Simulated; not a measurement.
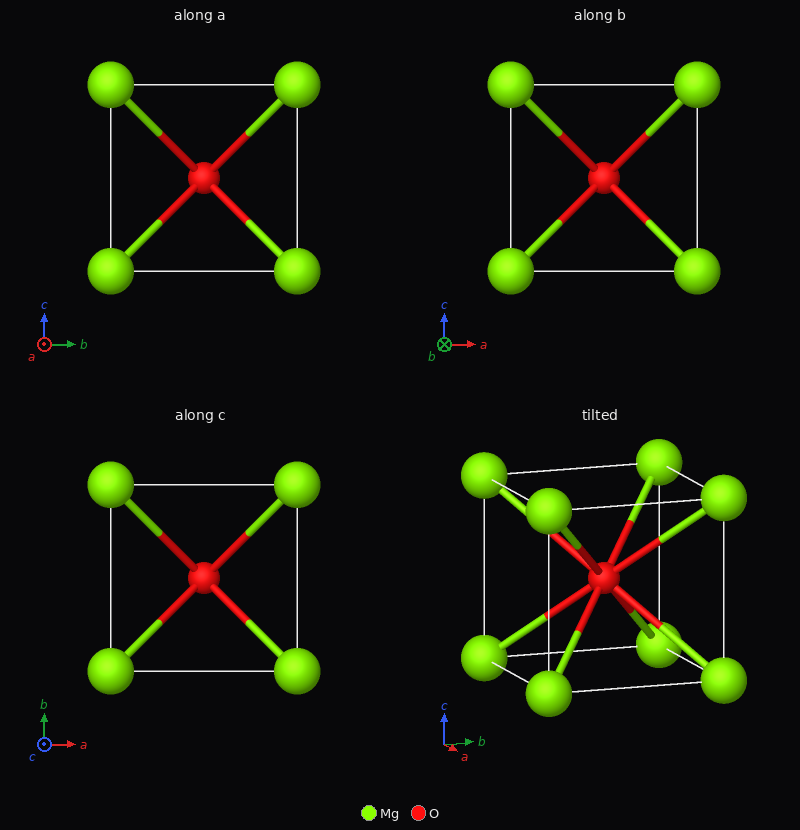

Crystal structure, ball-and-stick style, seen along the a axis, along the b axis, along the c axis and slightly off an axis. The parallelepiped is the conventional unit cell.

Lattice parameters: a = 2.6233 Å, b = 2.6233 Å, c = 2.6233 Å, α = 90.000°, β = 90.000°, γ = 90.000°.

Question: Put the structure into a CIF with its space group and independent sites.

Answer:
```cif
data_structure
_symmetry_space_group_name_H-M 'P m -3 m'
_symmetry_Int_Tables_number 221
_cell_length_a 2.6233
_cell_length_b 2.6233
_cell_length_c 2.6233
_cell_angle_alpha 90.000
_cell_angle_beta 90.000
_cell_angle_gamma 90.000
_cell_volume 18.05
loop_
_atom_site_label
_atom_site_type_symbol
_atom_site_symmetry_multiplicity
_atom_site_Wyckoff_symbol
_atom_site_fract_x
_atom_site_fract_y
_atom_site_fract_z
_atom_site_occupancy
Mg1 Mg 1 a 0.0000 0.0000 0.0000 1
O1 O 1 b 0.5000 0.5000 0.5000 1
```

It goes back to a structure type filled with these elements by a generator (whether the compound takes this form wasn't checked). Earlier steps of the study may have refined or changed the cell and positions. A calculation with the program used it as input.

The run behind this (2 atoms in its input) took 30 s of wall time on 2 threads (processor not recorded). Launch command: `dft run input.yaml --threads 2 --pin off --max-ram 3686MiB --backend cpu --events-out ev --progress --plain --runs-dir out`. The program was a development build.
